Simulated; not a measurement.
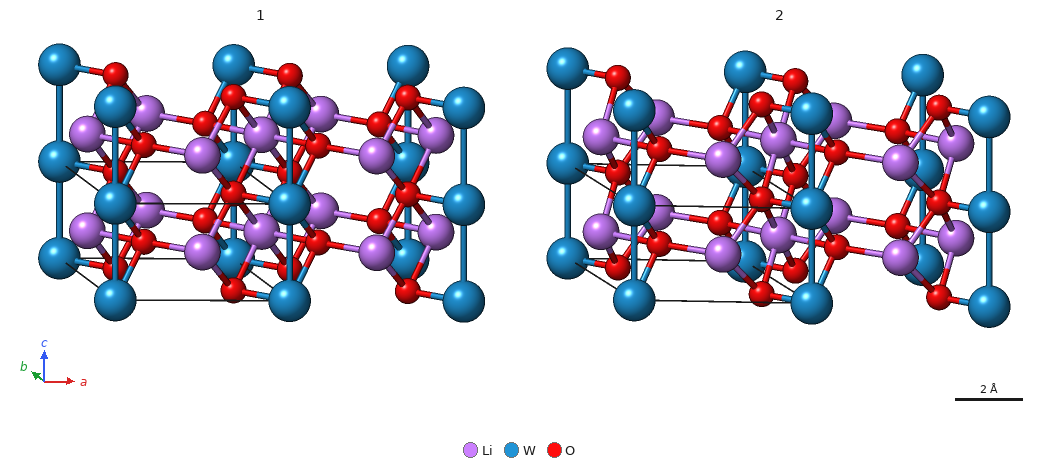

Two geometries of a crystal of Li$_{2}$WO$_{4}$ (built on the Li2MnBr4-65 type type), drawn at one scale. One is the start of a relaxation, the other its converged end. Style: ball-and-stick. Shown: the cell of the calculation, repeated 2 × 1 × 2 with one cell outlined, slightly off an axis.

Method: DFT, PBEsol, plane waves, PAW. Set-up: plane-wave cutoff 420 eV; k-point mesh 4 × 4 × 8; occupations fermi dirac; smearing width 0.03 eV; no spin polarisation; cell and atoms relaxed; force threshold 0.01 eV/Å; at most 120 steps.

**Which geometry has the lower energy?**

Structure 2 is the relaxed one. Over 8 accepted moves (11 points after the start) the energy falls by 2.373 eV per cell of the calculation. The largest force component goes from 5 to 0.00027 eV/Å. The pressure goes from −26.19 to 0.00 GPa. The SCF was repeated 3 times at an unchanged geometry on a basis and grid sized afresh for the cell, which shifted the energy by 3.0 meV per cell of the calculation at most. The largest moves relative to the cell, 0.35 Å, are those of O atoms. W and Li stay in place. Cell: a = b 5.250 → 5.359 Å (+2.1 %), c 3.012 → 2.952 Å (−2.0 %), γ 109.6° → 116.1°. Volume −2.7 %. Near-neighbour distances that change, for instance: O–W 2.089 → 1.866 Å, O–W 2.097 → 1.956 Å, Li–O 2.145 → 2.277 Å, W–W 3.012 → 2.952 Å. Bond angles that change, for instance: Li–O–Li 177.0° → 157.5°, O–Li–O 87.5° → 76.4°, O–Li–O 92.5° → 103.6°. The space group stays Cmmm (No. 65). Cost: 19 s on 4 threads of Arm Neoverse V1, with other jobs on the host, peak memory 0.43 GiB.
